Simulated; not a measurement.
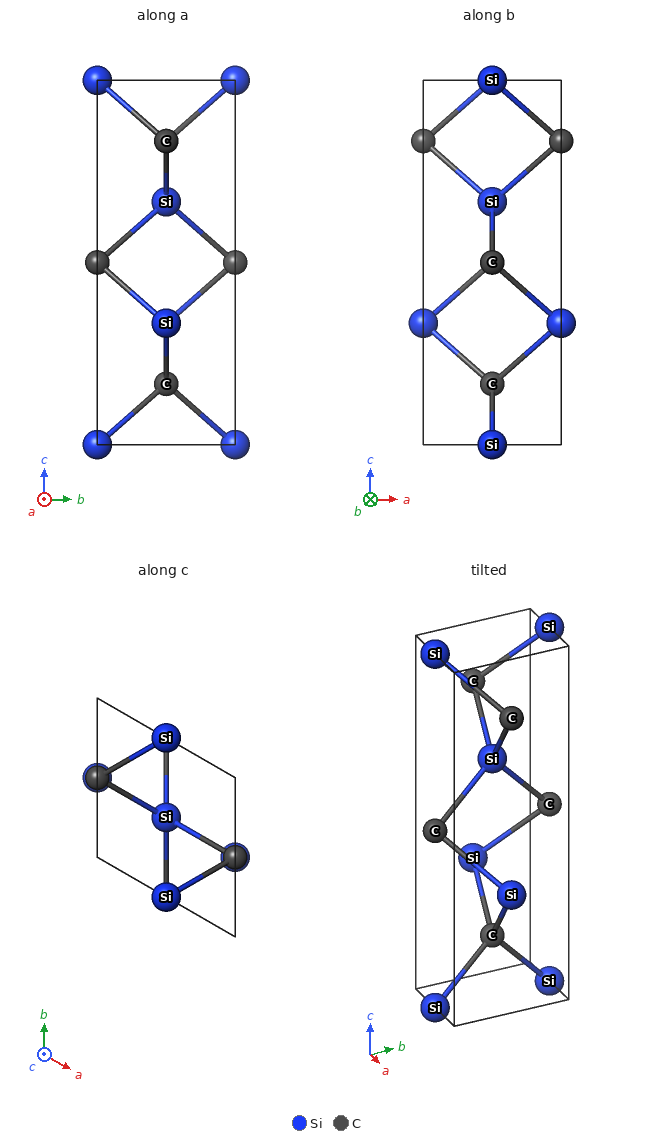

Crystal structure, ball-and-stick style, seen along the a axis, along the b axis, along the c axis and slightly off an axis. The box is the conventional unit cell; atoms on or close to its faces, edges and corners are drawn wherever they repeat.

Lattice parameters: a = 3.0849 Å, b = 3.0849 Å, c = 7.0615 Å, α = 90.000°, β = 90.000°, γ = 120.000°.

**Write down what is shown as a CIF in P1 with every atom of the cell.**

```cif
data_structure
_symmetry_space_group_name_H-M 'P 1'
_symmetry_Int_Tables_number 1
_cell_length_a 3.0849
_cell_length_b 3.0849
_cell_length_c 7.0615
_cell_angle_alpha 90.000
_cell_angle_beta 90.000
_cell_angle_gamma 120.000
_cell_volume 58.20
loop_
_atom_site_label
_atom_site_type_symbol
_atom_site_fract_x
_atom_site_fract_y
_atom_site_fract_z
_atom_site_occupancy
Si1 Si 0.0000 0.5000 0.3333 1
Si2 Si 0.5000 0.0000 0.0000 1
Si3 Si 0.5000 0.5000 0.6667 1
C1 C 0.5000 0.5000 0.1667 1
C2 C 0.0000 0.5000 0.8333 1
C3 C 0.5000 0.0000 0.5000 1
```

The structure comes from a structure type filled with these elements by a generator (whether the compound takes this form wasn't checked). Earlier steps of the study may have refined or changed the cell and positions. The program was used for an electronic-structure calculation on it.

Run time: the PBE single point behind this (12 atoms in its input) took 13 s of wall time on one thread of Intel Xeon at 2.5 GHz (Skylake/Cascade Lake), with a peak memory of 0.35 GiB. Launch command: `dft run input.yaml --threads 1 --pin off --max-ram 2560MiB --backend cpu --events-out ev --progress --plain --runs-dir out`. The host was shared, and the program was a development build.
